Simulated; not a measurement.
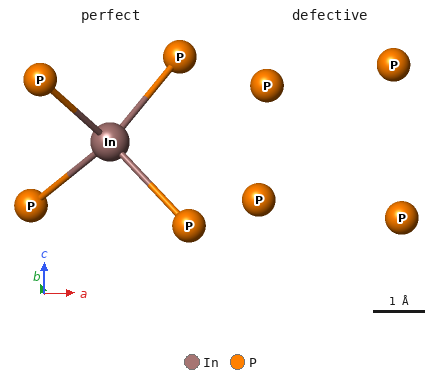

Left: perfect InP. Right: the same region with one point defect, after relaxing the atoms in a supercell of 64 sites. The picture is a ball-and-stick view of the atoms within 3.8 Å of one point, seen from a free direction.

All numbers below come from DFT, PBEsol, PAW, plane waves. (plane-wave cutoff 420 eV; k-point mesh 1 × 1 × 1; collinear spin) Fermi-Dirac smearing of 0.01 eV. A uniform background neutralises the charged cell. The axes drawn are those of the host's conventional cell.

### Which defect is it?

An indium atom is taken out (a vacancy).

The charge state of the cell is +1.

### What does the relaxation do around it?

Around the empty In site the host had 4 P at 2.55 Å; after relaxation the nearest atoms are 4 P at 2.30 to 2.31 Å. Of the host's atoms, a phosphorus atom moves furthest from its site, by 0.24 Å. The cell's net moment is 2.00 μB.

Limits of the set-up: the cell is charged, on a uniform background, and energies carry no finite-size correction.

The PBEsol relaxation behind this (63 atoms in its input) took 4.1 s (wall time) on one NVIDIA GB200 GPU, with 8 threads of Arm Neoverse V2. The machine was shared with other jobs. The program was a development build.
